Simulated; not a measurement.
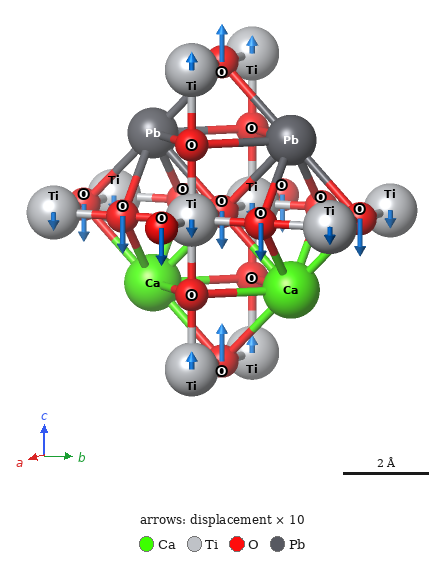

This is a relaxation of a crystal of CaTi2PbO6 (built on the cubic perovskite A host type). The starting structure is drawn; blue arrows show the displacements (the part carried along by the change of the cell is left out), 10 times their true length.

The picture is a ball-and-stick view of the atoms within 4.2 Å of the atom that moves most (axes of the cell of the calculation), seen slightly off an axis.

All numbers below come from DFT, PBE, plane waves, PAW. (plane-wave cutoff 420 eV; k-point mesh 6 × 6 × 4; occupations fermi dirac; smearing width 0.02 eV; no spin polarisation; cell and atoms relaxed; force threshold 0.005 eV/Å)

**Which element moves most?**

Oxygen: up to 0.090 Å, against 0.044 Å for titanium.

**What happened in the run?**

The largest moves relative to the cell, 0.090 Å, are those of O atoms. Largest moves by element: O 0.090 Å, Ti 0.044 Å. Pb and Ca stay in place. Cell: a = b 3.550 → 3.922 Å (+10.5 %), c 7.100 → 7.857 Å (+10.7 %). Volume +35.1 %. Some distances before and after: O–Pb 2.510 → 2.840 Å, Ca–Ti 3.074 → 3.373 Å, O–Pb 2.510 → 2.773 Å, Ca–O 2.510 → 2.773 Å. Bond angles that change, for instance: Ti–O–Ti 180.0° → 177.3°, O–Ti–O 180.0° → 177.3°, Ca–O–Ca 90.0° → 92.6°. The space group stays P4/mmm (No. 123). After 12 accepted moves (15 points after the start) the energy has fallen by 778 meV per atom. Largest force component: 1.1 eV/Å at the start, 0.00012 eV/Å at the end. The pressure goes from 101.85 to 0.00 GPa. At 3 points the geometry stayed and the basis and grid were re-selected for the new cell (energy shift of 53.8 meV per atom at most each time). Cost: 67 s on 4 threads of Arm Neoverse N1, with other jobs on the host, peak memory 0.59 GiB.
